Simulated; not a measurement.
```
Zn F
1.0
     4.38020    0.00000    0.00000
     0.00000    4.59205    0.00000
     0.00000    0.00000    3.03746
Zn F
2 4
Direct
  0.00000 0.00000 0.00000
  0.50000 0.50000 0.50000
  0.25411 0.34899 0.00000
  0.74589 0.65101 0.00000
  0.75411 0.15101 0.50000
  0.24589 0.84899 0.50000
```

Space group Pnnm; a generated structure, not necessarily the stable one; computed pressure about 15 GPa in this cell.

Level of theory: DFT PBEsol, scalar-relativistic, plane waves, PAW.

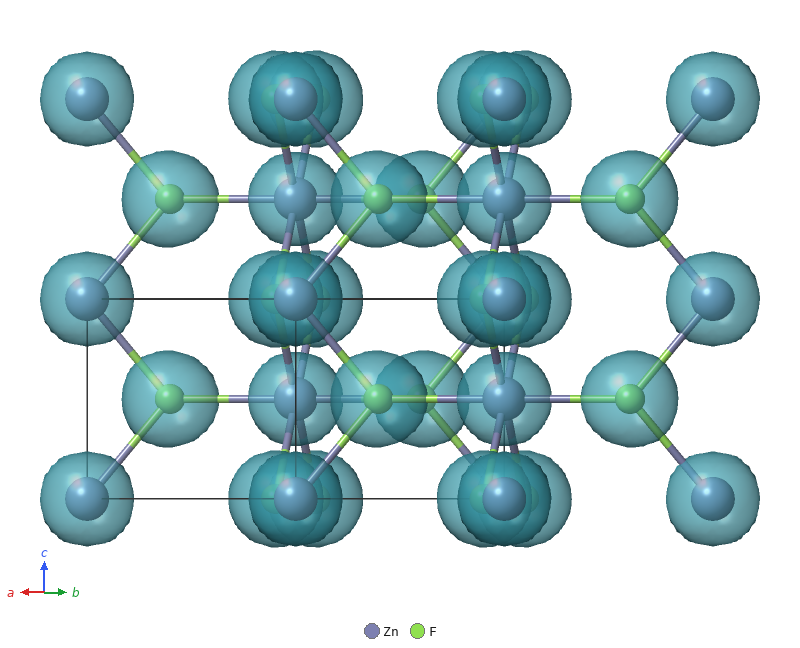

ZnF₂. Isosurface of the valence pseudo-density at 1 e/Å³ (cyan), seen along [110]. Sticks mark near contacts.

In a PAW calculation such maps are meaningful between the atoms, not at the nuclei.

How is the density connected at this value?

At this value the density breaks into separate islands; it holds about 75 % of the electrons treated as valence. It bridges none of the near contacts. It is pinched off along the shortest Zn–F (1.95 Å) contacts. On the grid the lowest density along these lines, outside the cores, is 0.55 e/Å³ (Zn–F, 1.95 Å).

Timing: the PBEsol cell relaxation behind this (6 atoms in its input) needed 29 s on 3 threads of Intel Xeon Platinum 8488C (Sapphire Rapids), with a peak memory of 0.58 GiB. The host was shared, and the program was a development build.
